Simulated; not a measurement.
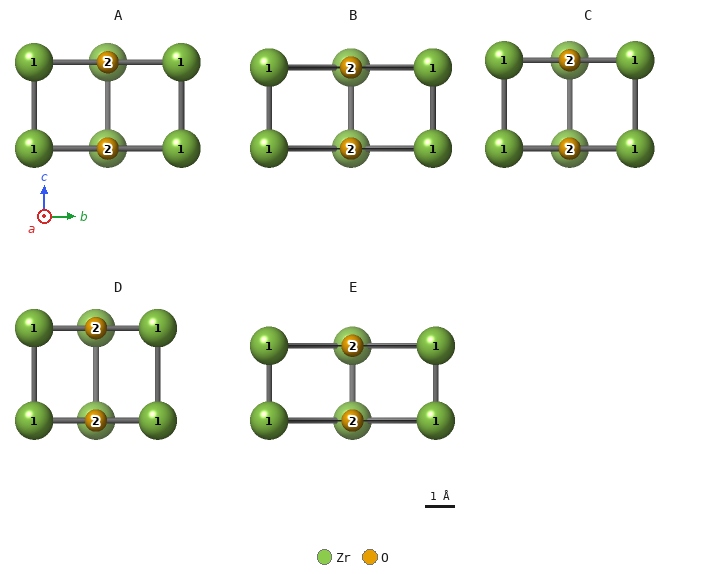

5 geometries from one relaxation of solid ZrO (a generated structure, set up in Cmmm), in shuffled order. Style: ball-and-stick. Shown: the conventional cell (2 times the calculation's cell), along the a axis. Lengths and directions refer to the drawn axes.

The run lets cell and atoms move.

Computed with Kohn-Sham DFT of a periodic cell, HSE06, built-in PAW. (plane-wave cutoff 420 eV; k-point mesh 5 × 5 × 5; occupations fermi-dirac; smearing width 0.05 eV; no spin polarisation; cell and atoms relaxed; force threshold 0.01 eV/Å; at most 40 steps)

Question: Put them in the order of the run, from the start to the converged end.

Answer: E, B, A, C, D. They are steps 0, 2, 4, 6, 19, at +1652 meV per atom, +842 meV per atom, +467 meV per atom, +152 meV per atom relative to the last. No atom moves by more than 0.005 Å relative to the cell. Cell: a 3.653 → 4.330 Å (+18.5 %), b 5.838 → 4.332 Å (−25.8 %), c 2.620 → 3.238 Å (+23.6 %). Volume +8.7 %. Near-neighbour distances that change, for instance: Zr1–O2 2.919 → 2.166 Å, Zr1–Zr1 2.620 → 3.238 Å, Zr1–Zr1 (another image) 3.443 → 3.062 Å, Zr1–O2 (another image) 1.827 → 2.165 Å. New near contacts form, among them: Zr1–O2 (2.92 → 2.17 Å). The space group (tolerance 0.01 Å) goes from Cmmm (No. 65) to P4/mmm (No. 123). Over 16 accepted moves (19 points after the start) the energy falls by 1652 meV per atom. All forces vanish by symmetry, so only the cell relaxes. The pressure goes from 59.89 to 0.01 GPa. At 3 points the geometry stayed and the basis and grid were re-selected for the new cell (energy shift of 72.1 meV per atom at most each time).

Limits of the set-up: the k-point mesh may be coarse for a cell with partly filled bands; without a dispersion correction the spacing of layers or molecules that only dispersion holds together is unreliable.

Timing: the HSE06 cell relaxation behind this (2 atoms in its input) took 5.5 min on one NVIDIA H100 GPU, with 2 threads of AMD EPYC 7R13 (Zen 3). The host was shared, and the program was a development build.
